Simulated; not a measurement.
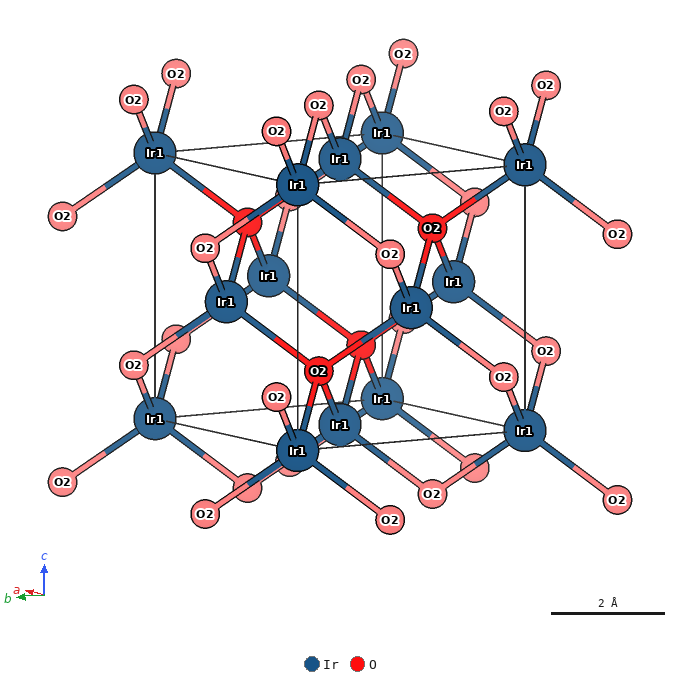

*The structure as given in the input (ball-and-stick view of the cell 4 times as large as that of the calculation, set on its symmetry axes, seen at an oblique angle; neighbours outside the cell are drawn fainter; atoms are numbered from 1 in the order of the input). An atom can appear more than once, as a periodic image.*

Near neighbours in the periodic cell (some may lie outside the picture): Ir has 4 O at 2.07 Å; O has 4 Ir at 2.07 Å.

# Run report: IrO, geometry relaxation

System: IrO (2 atoms in the cell).
Method: DFT PBE, scalar-relativistic, plane waves, PAW, no spin polarisation.

The structure was built on a prototype by a generator; it need not be a known phase. Figures and captions count atoms from 1; the log counts them from 0 in places.

Input:
```yaml
crystal:
  lattice:
    - [0.0, 2.3847436051, 2.3847436051]
    - [2.3847436051, 0.0, 2.3847436051]
    - [2.3847436051, 2.3847436051, 0.0]
  atoms:
    - { symbol: Ir, position: [0.0, 0.0, 0.0] }
    - { symbol: O, position: [0.25, 0.25, 0.25] }
basis:
  ecutwfc: 420
kpoints:
  mp_grid: { grid: [16, 16, 16] }
hamiltonian:
  xc: pbe
scf:
  occupations: { method: gaussian, width: 0.1 }
output:
  forces: true
  stress: true
  eigenvalues: true
  write_density: true
  write_potential: true
  elf: true
  volumetric_format: npy
relax:
  adjacent_minimum: "off"
  f_tol: 0.01
  max_steps: 80
  cell: { stress_tol: 0.05 }
```

Run on 1 thread of Intel Xeon @ 2.50GHz (Skylake/Cascade Lake), 189 GiB of memory available, shared host.

Run as:
```bash
dft run input.yaml --threads 1 --pin off --max-ram 2560MiB --backend cpu --events-out ev --progress --plain --runs-dir out
```

The program's output:
```
Engine: dft, x86_64-unknown-linux-gnu
Pseudopotentials: kind: paw
Pseudopotential: Ir, paw, valence charge 17, recommended cutoff 420 eV (normal), Ir.paw
Pseudopotential: O, paw, valence charge 6, recommended cutoff 420 eV (normal), O.paw
Functional definition: PBE
  parameter kappa = 0.804
  parameter beta = 0.06672455060314922
  exchange = pbe_x(kappa = kappa, mu = beta*pi^2/3)
  correlation = pbe_c(beta = beta)
Crystal: 2 atoms, lattice volume = 27.124 Å³
Basis set: ecut = 420 eV, 531 PW (Γ), exchange–correlation on 48×48×48 points (8 copies of the dense FFT grid, shifted against one another)
Bands: 16, of which v1, the nominal top of the filled ones, is band 12 counted from 1 (11 counted from 0)
Symmetry: 24 space group operations
Space group: F-43m (ITA 216), of the structure as read, at distance tolerance 3.0e-5 Å
k-points: 145 of 4096 (time reversal used)
Non-local potential: Ir, projectors of the file, l = 0: 3, l = 1: 2, l = 2: 2, l = 3: 1
Non-local potential: O, projectors of the file, l = 0: 2, l = 1: 2, l = 2: 1
PAW form: soft (Blöchl's): semilocal exchange-correlation on the pseudo side does not see the compensation charge
PAW one-centre angular grid: Ir, 590 points (default); XC on 64 Gauss nodes
PAW one-centre angular grid: O, 110 points (default); XC on 64 Gauss nodes
Initial density: superposition of atomic densities (neutral atoms: chi_scale 0, normalization atom), corrected by the library's trained network
Initial wavefunctions: pseudopotential atomic-orbital guess
Functional: x = pbe(κ = 0.804, μ = 0.2195149727645171), c = pbe(β = 0.06672455060314922)
SCF iter   1: F=—  HF=-12498.872570 eV  |F-HF|=—  |Δ(HF+E_count)|=         —  Δρ=5.38e-3  dr2=4.49e-3  ethr=1.77e-3  ⟨swp⟩=4.6  Hψ=10067  notcnv=0
preconditioner: auto → LDOS  [metal: Δε(μ)=0.013 eV  Ē_g=11.928 eV  σ=0.100 eV  W_gap=0.08  n_scr=14 (ndim 8)  ℏωp=27.6 eV  f_vac=0.013  D(μ)=2.01/eV (n_scr^D=14)  β→1.0]
SCF iter   2: F=—  HF=-12498.875398 eV  |F-HF|=—  |Δ(HF+E_count)|=   2.83e-3  Δρ=1.27e-3  dr2=2.05e-4  ethr=1.95e-5  ⟨swp⟩=2.0  Hψ=4950  notcnv=0
preconditioner: auto → Kerker (q_TF=auto, 2.654 Å⁻¹)  [metal: Δε(μ)=0.015 eV  Ē_g=11.933 eV  σ=0.100 eV  W_gap=0.08  n_scr=14 (ndim 8)  ℏωp=27.6 eV  f_vac=0.008  D(μ)=2.01/eV (n_scr^D=14)  β→0.5]
SCF iter   3: F=—  HF=-12498.875434 eV  |F-HF|=—  |Δ(HF+E_count)|=   3.59e-5  Δρ=4.59e-4  dr2=3.67e-5  ethr=8.91e-7  ⟨swp⟩=2.1  Hψ=3792  notcnv=0
SCF iter   4: F=—  HF=-12498.875485 eV  |F-HF|=—  |Δ(HF+E_count)|=   5.07e-5  Δρ=2.03e-4  dr2=8.36e-6  ethr=1.60e-7  ⟨swp⟩=2.0  Hψ=3152  notcnv=0
SCF iter   5: F=—  HF=-12498.875490 eV  |F-HF|=—  |Δ(HF+E_count)|=   5.44e-6  Δρ=4.84e-5  dr2=4.90e-7  ethr=3.63e-8  ⟨swp⟩=2.1  Hψ=3104  notcnv=0
SCF iter   6: F=-12498.875491 eV  HF=-12498.875491 eV  |F-HF|=3.31e-10  |Δ(HF+E_count)|=   2.52e-7  Δρ=6.61e-6  dr2=1.28e-8  ethr=4.35e-10  ⟨swp⟩=8.9  Hψ=14877  notcnv=0
SCF 1 converged in 6 iterations: F = -12498.875491 eV  dr2 = 1.28e-8
  greatest PAW one-centre occupation: 1.000 electrons in one spin orbital (limit 2), on the Ir atom at site 0 (counted from 0), in its partial waves of l = 0
relax step   1: F+E_penalty+E_count = -12498.87549052 eV  Δ(F+E_penalty+E_count) = +0.000e0 eV  max|allowed force component| = 3.886e-16 eV/Å  Δτ_max = 0.0000 Å  P = +0.031 GPa  Ω = 27.124 Å³  (6 SCF iters, dr2 threshold 1.00e-7 eV, accepted)
Initial density: handed on by an earlier stage of this run
Initial wavefunctions: pseudopotential atomic-orbital guess (no wavefunctions were taken with the density)
iter 1 solved again at ethr=5.10e-8 eV; its pass at ethr=3.10e-3 eV (dr2=1.17e-5 eV) is discarded
SCF iter   1: F=—  HF=-12498.875469 eV  |F-HF|=—  |Δ(HF+E_count)|=         —  Δρ=7.28e-6  dr2=1.66e-8  ethr=5.10e-8  ⟨swp⟩=3.0  Hψ=16638  notcnv=0
preconditioner: auto → Kerker (q_TF=auto, 2.654 Å⁻¹)  [metal: Δε(μ)=0.015 eV  Ē_g=11.931 eV  σ=0.100 eV  W_gap=0.08  n_scr=14 (ndim 8)  ℏωp=27.6 eV  f_vac=0.006  D(μ)=2.01/eV (n_scr^D=14)]
SCF iter   2: F=—  HF=-12498.875491 eV  |F-HF|=—  |Δ(HF+E_count)|=   2.19e-5  Δρ=5.35e-6  dr2=7.67e-9  ethr=7.21e-11  ⟨swp⟩=2.1  Hψ=3888  notcnv=0
SCF iter   3: F=—  HF=-12498.875491 eV  |F-HF|=—  |Δ(HF+E_count)|=  1.82e-10  Δρ=2.83e-6  dr2=2.64e-9  ethr=3.34e-11  ⟨swp⟩=1.0  Hψ=2320  notcnv=0
SCF iter   4: F=—  HF=-12498.875491 eV  |F-HF|=—  |Δ(HF+E_count)|=  1.46e-11  Δρ=6.93e-7  dr2=9.46e-11  ethr=1.15e-11  ⟨swp⟩=2.3  Hψ=3067  notcnv=0
SCF iter   5: F=—  HF=-12498.875491 eV  |F-HF|=—  |Δ(HF+E_count)|=    0.00e0  Δρ=4.05e-7  dr2=3.25e-11  ethr=1.00e-12  ⟨swp⟩=1.0  Hψ=2320  notcnv=0
iter 6 did not close the SCF: its close was put off for the readings that it lacked (scf_convergence_deferred on its scf_iter line)
SCF iter   6: F=-12498.875491 eV  HF=-12498.875491 eV  |F-HF|=1.27e-11  |Δ(HF+E_count)|=    0.00e0  Δρ=1.95e-7  dr2=8.07e-12  ethr=1.00e-12  ⟨swp⟩=1.0  Hψ=2320  notcnv=0
iter 7 did not close the SCF: its close was put off for the readings that it lacked (scf_convergence_deferred on its scf_iter line)
SCF iter   7: F=-12498.875491 eV  HF=-12498.875491 eV  |F-HF|=1.82e-12  |Δ(HF+E_count)|=  3.64e-12  Δρ=6.79e-8  dr2=9.98e-13  ethr=1.00e-12  ⟨swp⟩=1.0  Hψ=2320  notcnv=0
iter 8 did not close the SCF: its close was put off for the readings that it lacked (scf_convergence_deferred on its scf_iter line)
SCF iter   8: F=-12498.875491 eV  HF=-12498.875491 eV  |F-HF|=0.00e0  |Δ(HF+E_count)|=  3.64e-12  Δρ=8.30e-9  dr2=1.59e-14  ethr=1.00e-12  ⟨swp⟩=1.0  Hψ=2320  notcnv=0
iter 9 did not close the SCF: its close was put off for the readings that it lacked (scf_convergence_deferred on its scf_iter line)
SCF iter   9: F=-12498.875491 eV  HF=-12498.875491 eV  |F-HF|=1.82e-12  |Δ(HF+E_count)|=    0.00e0  Δρ=2.93e-9  dr2=1.73e-15  ethr=1.00e-12  ⟨swp⟩=1.0  Hψ=2320  notcnv=0
SCF iter  10: F=-12498.875491 eV  HF=-12498.875491 eV  |F-HF|=5.46e-12  |Δ(HF+E_count)|=  1.82e-12  Δρ=1.63e-10  dr2=7.16e-18  ethr=1.00e-12  ⟨swp⟩=1.8  Hψ=5435  notcnv=0
SCF 2 converged in 10 iterations: F = -12498.875491 eV  dr2 = 7.16e-18
relax step   2: F+E_penalty+E_count = -12498.87549052 eV  Δ(F+E_penalty+E_count) = -1.119e-9 eV  max|allowed force component| = 3.516e-16 eV/Å  Δτ_max = 0.0000 Å  P = +0.031 GPa  Ω = 27.124 Å³  stress off target by 3.11e-2 GPa  SCF on the basis re-selected at this cell (its energy is not comparable with the rows above)  (10 SCF iters)
```

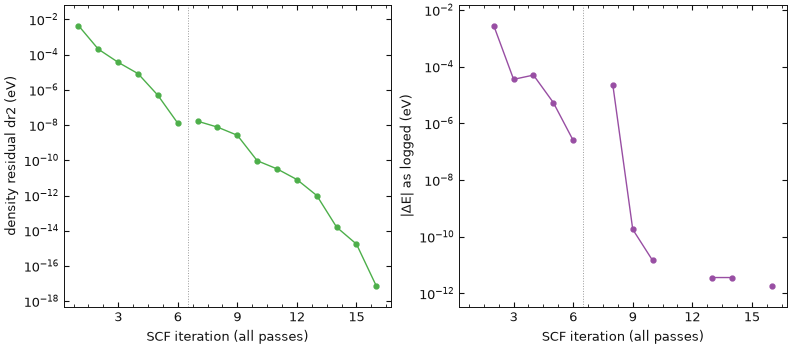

*Convergence of the self-consistent field: density residual dr2 and size of the energy change against the SCF iteration. The dotted lines part the SCF passes of the relaxation: geometry steps, rejected trials and re-solves on a re-selected basis.*

The passes take 6 and 10 iterations.

```
basis re-selected at this cell: Δ(F+E_penalty+E_count) = -1.119e-9 eV, ΔP = +0.000 GPa vs the last step (what re-selecting the basis moved, of the pressure what is left beyond the Pulay correction that the steps carried, after the strain that the cell walked since its last selection, with what the two solves' SCF thresholds leave and, on support functions, any second-order correction that the steps lacked; it is no measure of the basis error at this ecutwfc). This SCF's stress stands 3.11e-2 GPa from its target on what of the cell is left free (relax.cell.stress_tol is 5.00e-2 GPa) and its largest allowed force component is 3.52e-16 eV/Å (relax.f_tol is 1.00e-2 eV/Å): within both
SCF converged after 10 iterations
Free energy (F): -12498.875491 eV
Harris-Foulkes:  -12498.875491 eV  (|F-HF|=5.46e-12)
Internal energy: -12498.865456 eV  (E = F + TS)
E sigma→0 (E₀):  -12498.870473 eV
Entropy (-TS):   -0.010035 eV (-5.017 meV/atom)
Fermi energy:    15.352797 eV
--- Per-component energies (eV) ---
  E_band       = -230.983475
  E_kinetic    = 796.615045
  E_local      = -1910.680763  (includes V_loc(G=0)·N_el)
  E_nonlocal   = 122.367562
  E_hartree    = 709.035055
  E_xc         = -338.475989
  E_vxc        = -389.823999  (∫ρ·V_xc dr)
  E_paw        = -9381.408454  (= ΣΔE_a)
  E_vpaw       = -267.533803  (= ΣTr[D̂ρ^β])
  E_aug_tail   = 0.002374  (compensation charges beyond the density's cutoff)
  E_ewald      = -2496.320286
  E_smearing   = -0.010035  (= −TS)
  E_closure    = 0.000000  (closes the sum)
  Σ components = -12498.875491   (vs F -12498.875491, Δ=0.00e0)
--- Forces (eV/Å), atoms counted from 1 ---
  atom   1  Ir    -0.00000000     0.00000000     0.00000000
  atom   2  O      0.00000000    -0.00000000    -0.00000000
  max |Σ_I F_I| component: 1.85e-16 eV/Å
--- Stress (GPa, compression-positive) ---
        0.031124       0.000000       0.000000
       -0.000000       0.031124      -0.000000
        0.000000      -0.000000       0.031124
  P = ⅓ Tr σ = 0.0311 GPa (0.311 kbar)
--- Band table (eV; the first three rows and the last of 145) ---
  k-point 0: bands = ["-77.2927", "-34.1846", "-34.1846", "-34.1846", "-6.1497", "7.2293", "7.2293", "7.2293", "12.8267", "13.0822", "13.0822", "16.9472", "16.9472", "16.9472", "28.3295", "28.3295"]
  k-point 1: bands = ["-77.2926", "-34.1879", "-34.1851", "-34.1851", "-6.1300", "7.1838", "7.2515", "7.2515", "13.0043", "13.0624", "13.0624", "16.8508", "16.9427", "16.9427", "27.7082", "28.3890"]
  k-point 2: bands = ["-77.2923", "-34.1972", "-34.1865", "-34.1865", "-6.0742", "7.0802", "7.3137", "7.3137", "13.0172", "13.0172", "13.4871", "16.5839", "16.9156", "16.9156", "26.4020", "28.5545"]
  k-point 144: bands = ["-77.2892", "-34.2514", "-34.2342", "-34.2162", "-5.5065", "7.3808", "7.7106", "8.6682", "11.9530", "12.7210", "13.8768", "14.7200", "15.9500", "22.1762", "23.2228", "24.7283"]
--- Relaxed structure (1 steps of the walk, 1 accepted, 1 SCFs on fresh bases) ---
  F+E_penalty+E_count = -12498.87549052 eV   max|allowed force component| = 3.516e-16 eV/Å   (the final SCF, on the basis selected at the relaxed cell)
  cell:  # Å, volume = 27.1241 Å³
    - [0.0, 2.3847436051, 2.3847436051]
    - [2.3847436051, 0.0, 2.3847436051]
    - [2.3847436051, 2.3847436051, 0.0]
  atoms:
    - { symbol: Ir, position: [0.0, 0.0, 0.0] }
    - { symbol: O, position: [0.25, 0.25, 0.25] }
```

Trajectory as extended XYZ (Å, eV, eV/Å), 2 frames, from step=1 to step=2:
```
2
Lattice="0.0000 2.3847 2.3847 2.3847 0.0000 2.3847 2.3847 2.3847 0.0000" Properties=species:S:1:pos:R:3:forces:R:3 step=1 energy=-12498.87549 pressure_GPa=0.03
Ir    0.0000    0.0000    0.0000    0.0000   0.0000   0.0000
O     1.1924    1.1924    1.1924    0.0000   0.0000   0.0000
2
Lattice="0.0000 2.3847 2.3847 2.3847 0.0000 2.3847 2.3847 2.3847 0.0000" Properties=species:S:1:pos:R:3:forces:R:3 step=2 energy=-12498.87549 pressure_GPa=0.03
Ir    0.0000    0.0000    0.0000    0.0000   0.0000   0.0000
O     1.1924    1.1924    1.1924    0.0000   0.0000   0.0000
```

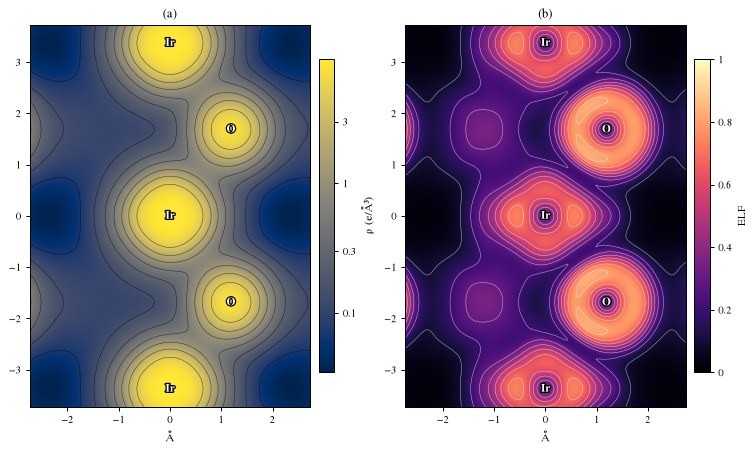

*(a) valence pseudo-density; (b) ELF on the (101) plane of the conventional cell.*

The section cuts through Ir and O sites. Ir–O (2.07 Å): ρ at the midpoint is about 0.82 e/Å³; the ELF peaks at about 0.85 in the valence shell of O, 0.6 Å from its nucleus, and drops to about 0.20 between the two atoms (no shared pair; the contact is polar). Away from the nuclei the density in this plane falls to 0.03 e/Å³ at its lowest. The strong features right at Ir lie inside the PAW spheres (semicore, d or f shells) and say nothing about bonding. The fields are those of the smooth PAW valence density.

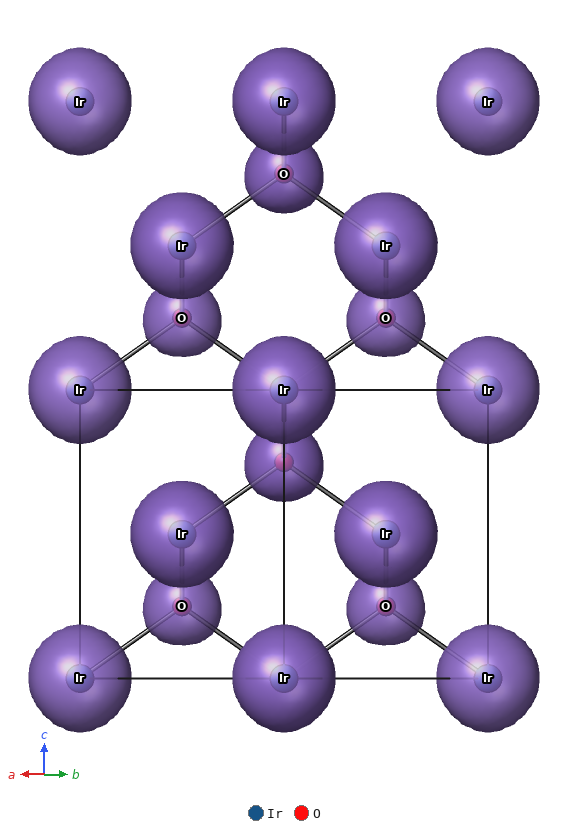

*Isosurface of the valence electron density at 1.5 e/Å³ (purple), seen along [110]. Sticks mark near contacts. The outline is the cell set on symmetry axes.*

At this value the density breaks into separate islands; it holds about 65 % of the electrons treated as valence (semicore included). It is pinched off along the Ir–O (2.07 Å) contacts. On the grid the lowest density along these lines, outside the cores, is 0.78 e/Å³ (Ir–O, 2.07 Å).

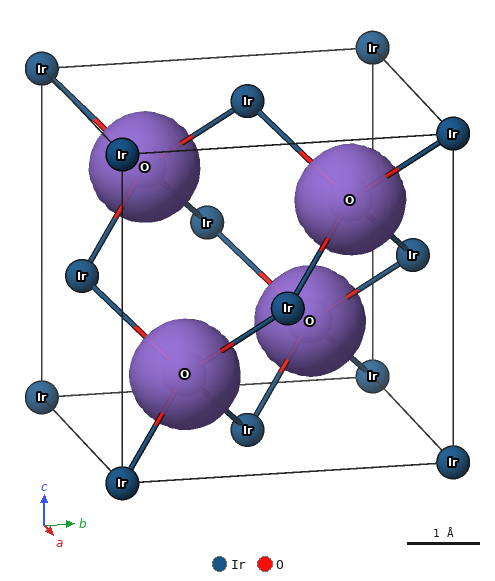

*Isosurface of the electron localisation function at 0.65 (purple), seen slightly off an axis. Only the valence region is drawn (cores and ρ < 0.01 e/Å³ removed). Sticks mark near contacts. The outline is the cell set on symmetry axes.*

Values along some short contacts: Ir–O (2.07 Å): the ELF peaks at about 0.85 in the valence shell of O, 0.6 Å from its nucleus, and drops to about 0.20 between the two atoms (no shared pair; the contact is polar).

Summary:

| quantity | value |
| --- | --- |
| outcome | converged |
| space group (tolerance 0.01 Å) | F-43m (216) |
| electrons treated | 23 |
| free energy | −12498.8755 eV |
| Fermi energy | 15.353 eV |
| gap on the k-point mesh | none (metallic) |
| pressure | 0.03 GPa |
| final volume | 27.12 Å³ |
| largest force (length of the vector) at the end | under 0.001 eV/Å |
| final cell | a = 3.373 Å, b = 3.373 Å, c = 3.373 Å, α = 60.00°, β = 60.00°, γ = 60.00° |
| wall time | 23 s |
| peak memory | 0.4 GiB |

Notes:

Spin–orbit coupling is left out, which matters for Ir. The cell holds an odd number of electrons but the run has no spin polarisation.
